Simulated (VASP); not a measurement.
## MgSe: band-structure calculation (part 2 of 2)

The same run, continued: MgSe (F-43m, 2 atoms in the cell); DFT, PBE, plane waves, PAW (VASP 6.6.1); cutoff 520 eV, 8×8×8 k-mesh, Fermi–Dirac smearing of 0.02 eV. The structure was built on a prototype by a generator. The geometry comes from this level: r2SCAN (a point of a series of strains). It belongs to a series of runs on one base structure; here: hydrostatic strain -4.0%.

Geometry of the input (Å; fractional positions):
```
0.0000  2.8546  2.8546
2.8546  0.0000  2.8546
2.8546  2.8546  0.0000
Mg 0.0000  0.0000  0.0000
Se 0.2500  0.2500  0.2500
```

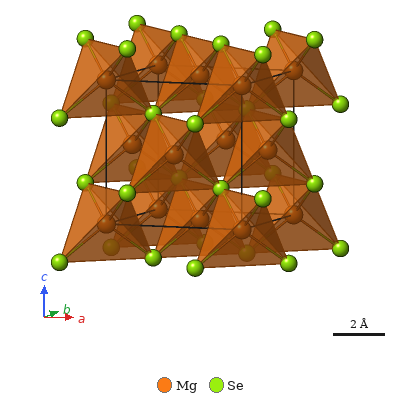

The input geometry (polyhedral view of the cell 4 times as large as that of the calculation, set on its symmetry axes, seen slightly off an axis; polyhedra are completed across the faces of the cell). An atom can appear more than once, as a periodic image.

Parts of OUTCAR, continued
```
 k-point    11 :      -0.2500    0.1250    0.0000
  band No.  band energies     occupation
      1     -10.0976      2.00000
      2      -1.1632      2.00000
      3       0.5618      2.00000
      4       1.2157      2.00000
      5       6.8316      0.00000
      6       8.4545      0.00000
      7       9.1873      0.00000
      8       9.1993      0.00000
      9      10.8350      0.00000
     10      13.2143      0.00000
     11      14.0066      0.00000

 k-point    12 :      -0.1250    0.1250    0.0000
  band No.  band energies     occupation
      1     -10.3556      2.00000
      2      -0.1333      2.00000
      3       0.9280      2.00000
      4       1.3726      2.00000
      5       6.2280      0.00000
      6       8.4883      0.00000
      7       9.2466      0.00000
      8       9.2626      0.00000
      9      10.4603      0.00000
     10      11.9055      0.00000
     11      14.4128      0.00000

 k-point    13 :       0.2500    0.2500    0.0000
  band No.  band energies     occupation
      1     -10.1442      2.00000
      2      -0.6431      2.00000
      3       0.7169      2.00000
      4       0.7169      2.00000
      5       6.2973      0.00000
      6       7.3981      0.00000
      7       9.6620      0.00000
      8      10.6633      0.00000
      9      10.6633      0.00000
     10      13.1095      0.00000
     11      16.3151      0.00000

 k-point    14 :       0.3750    0.2500    0.0000
  band No.  band energies     occupation
      1      -9.9253      2.00000
      2      -1.2732      2.00000
      3       0.3533      2.00000
      4       0.5425      2.00000
      5       6.0575      0.00000
      6       7.4477      0.00000
      7       9.7107      0.00000
      8      10.8658      0.00000
      9      12.2172      0.00000
     10      14.1311      0.00000
     11      15.7259      0.00000

 k-point    15 :       0.5000    0.2500    0.0000
  band No.  band energies     occupation
      1      -9.7411      2.00000
      2      -1.6917      2.00000
      3      -0.1902      2.00000
      4       0.5443      2.00000
      5       6.1187      0.00000
      6       8.2190      0.00000
      7       9.7888      0.00000
      8      10.4076      0.00000
      9      13.0069      0.00000
     10      14.8027      0.00000
     11      16.2004      0.00000

 k-point    16 :      -0.3750    0.2500    0.0000
  band No.  band energies     occupation
      1      -9.7191      2.00000
      2      -1.6804      2.00000
      3      -0.5359      2.00000
      4       0.7208      2.00000
      5       6.5230      0.00000
      6       8.5358      0.00000
      7      10.0102      0.00000
      8      10.3446      0.00000
      9      12.4274      0.00000
     10      12.5283      0.00000
     11      15.8357      0.00000

 k-point    17 :      -0.2500    0.2500    0.0000
  band No.  band energies     occupation
      1      -9.8752      2.00000
      2      -1.4313      2.00000
      3      -0.2849      2.00000
      4       0.9961      2.00000
      5       7.2603      0.00000
      6       8.2624      0.00000
      7       9.3244      0.00000
      8       9.7109      0.00000
      9      11.0135      0.00000
     10      14.1816      0.00000
     11      15.5363      0.00000

 k-point    18 :       0.3750    0.3750    0.0000
  band No.  band energies     occupation
      1      -9.7788      2.00000
      2      -1.5465      2.00000
      3       0.3094      2.00000
      4       0.3094      2.00000
      5       5.2182      0.00000
      6       6.7200      0.00000
      7      11.7587      0.00000
      8      12.3359      0.00000
      9      12.3359      0.00000
     10      14.4428      0.00000
     11      17.0158      0.00000

 k-point    19 :       0.5000    0.3750    0.0000
  band No.  band energies     occupation
      1      -9.6516      2.00000
      2      -1.7244      2.00000
      3      -0.1414      2.00000
      4       0.2634      2.00000
      5       5.2051      0.00000
      6       6.9925      0.00000
      7      11.7540      0.00000
      8      12.2841      0.00000
      9      13.3759      0.00000
     10      15.2039      0.00000
     11      16.2128      0.00000

 k-point    20 :      -0.3750    0.3750    0.0000
  band No.  band energies     occupation
      1      -9.6270      2.00000
      2      -1.5187      2.00000
      3      -0.8380      2.00000
      4       0.4206      2.00000
      5       5.7201      0.00000
      6       8.1816      0.00000
      7      11.3065      0.00000
      8      11.3756      0.00000
      9      11.9450      0.00000
     10      13.2992      0.00000
     11      17.6274      0.00000

 k-point    21 :       0.5000    0.5000    0.0000
  band No.  band energies     occupation
      1      -9.6120      2.00000
      2      -1.8817      2.00000
      3       0.1571      2.00000
      4       0.1571      2.00000
      5       4.7296      0.00000
      6       6.4660      0.00000
      7      13.3534      0.00000
      8      13.6140      0.00000
      9      13.6140      0.00000
     10      15.7510      0.00000
     11      15.7716      0.00000

 k-point    22 :       0.3750    0.2500    0.1250
  band No.  band energies     occupation
      1     -10.0660      2.00000
      2      -1.0080      2.00000
      3       0.3737      2.00000
      4       0.9558      2.00000
      5       6.9375      0.00000
      6       7.9792      0.00000
      7       8.5816      0.00000
      8      10.3228      0.00000
      9      10.9292      0.00000
     10      13.6521      0.00000
     11      15.3247      0.00000

 k-point    23 :       0.5000    0.2500    0.1250
  band No.  band energies     occupation
      1      -9.8363      2.00000
      2      -1.5894      2.00000
      3      -0.0421      2.00000
      4       0.7345      2.00000
      5       7.0519      0.00000
      6       7.8511      0.00000
      7       9.1196      0.00000
      8      10.2164      0.00000
      9      12.1476      0.00000
     10      14.4067      0.00000
     11      15.3115      0.00000

 k-point    24 :      -0.3750    0.2500    0.1250
  band No.  band energies     occupation
      1      -9.7336      2.00000
      2      -1.8413      2.00000
      3      -0.1622      2.00000
      4       0.6173      2.00000
      5       7.0766      0.00000
      6       7.5748      0.00000
      7       9.9834      0.00000
      8      10.3080      0.00000
      9      12.3305      0.00000
     10      13.9407      0.00000
     11      15.7123      0.00000

 k-point    25 :       0.5000    0.3750    0.1250
  band No.  band energies     occupation
      1      -9.7486      2.00000
      2      -1.5335      2.00000
      3      -0.0782      2.00000
      4       0.2900      2.00000
      5       5.9599      0.00000
      6       7.5258      0.00000
      7       9.7710      0.00000
      8      12.0242      0.00000
      9      12.5479      0.00000
     10      14.8615      0.00000
     11      16.1178      0.00000

 k-point    26 :      -0.3750    0.3750    0.1250
  band No.  band energies     occupation
      1      -9.6437      2.00000
      2      -1.5202      2.00000
      3      -0.6408      2.00000
      4       0.1843      2.00000
      5       6.3104      0.00000
      6       8.3666      0.00000
      7       9.6051      0.00000
      8      11.1101      0.00000
      9      12.6739      0.00000
     10      14.4997      0.00000
     11      16.0425      0.00000

 k-point    27 :      -0.2500    0.3750    0.1250
  band No.  band energies     occupation
      1      -9.6825      2.00000
      2      -1.4490      2.00000
      3      -0.7708      2.00000
      4       0.4039      2.00000
      5       6.8079      0.00000
      6       8.4426      0.00000
      7       9.4276      0.00000
      8      10.7108      0.00000
      9      12.4625      0.00000
     10      13.0966      0.00000
     11      17.1730      0.00000

 k-point    28 :      -0.3750    0.5000    0.1250
  band No.  band energies     occupation
      1      -9.6074      2.00000
      2      -1.6849      2.00000
      3      -0.2377      2.00000
      4      -0.0405      2.00000
      5       5.5156      0.00000
      6       7.3094      0.00000
      7      11.3193      0.00000
      8      11.7944      0.00000
      9      13.7548      0.00000
     10      15.3034      0.00000
     11      15.7434      0.00000

 k-point    29 :      -0.2500    0.5000    0.2500
  band No.  band energies     occupation
      1      -9.6027      2.00000
      2      -1.3104      2.00000
      3      -0.7866      2.00000
      4      -0.2112      2.00000
      5       6.6988      0.00000
      6       9.3146      0.00000
      7       9.3450      0.00000
      8       9.4255      0.00000
      9      13.9261      0.00000
     10      15.0943      0.00000
     11      15.7529      0.00000

  Total        2.5826862      2.5826862      2.5826862      0.0000000     -0.0000000     -0.0000000
  in kB       88.9439714     88.9439714     88.9439714      0.0000000     -0.0000000     -0.0000000
  external PRESSURE =      88.9439714 kB  Pullay stress =       0.0000000 kB

 POSITION                                       TOTAL-FORCE (eV/Angst)
 -----------------------------------------------------------------------------------
      0.00000      0.00000      0.00000        -0.000000     -0.000000     -0.000000
      1.42730      1.42730      1.42730         0.000000      0.000000      0.000000
 -----------------------------------------------------------------------------------
    total drift:                                0.000000      0.000000      0.000000

  FREE ENERGIE OF THE ION-ELECTRON SYSTEM (eV)
  ---------------------------------------------------
  free  energy   TOTEN  =        -7.3412871762 eV

  energy  without entropy=       -7.3412871762  energy(sigma->0) =       -7.34128718
```

Summary

```tsv
quantity	value
outcome	converged
space group (tolerance 0.01 Å)	F-43m (216)
electrons treated	8
free energy	−7.3413 eV
Fermi energy	1.863 eV
band gap	3.20 eV
pressure	8.89 GPa
largest force (length of the vector)	under 0.001 eV/Å
hardware	1 CPU thread, shared host
wall time	14 s
peak memory	0.18 GiB
```

Notes

The cell is under a pressure of 8.9 GPa at this level, so it is not at its volume of zero pressure.

Hardware: one MPI rank of Intel Xeon Platinum 8488C. The machine was shared with other jobs.
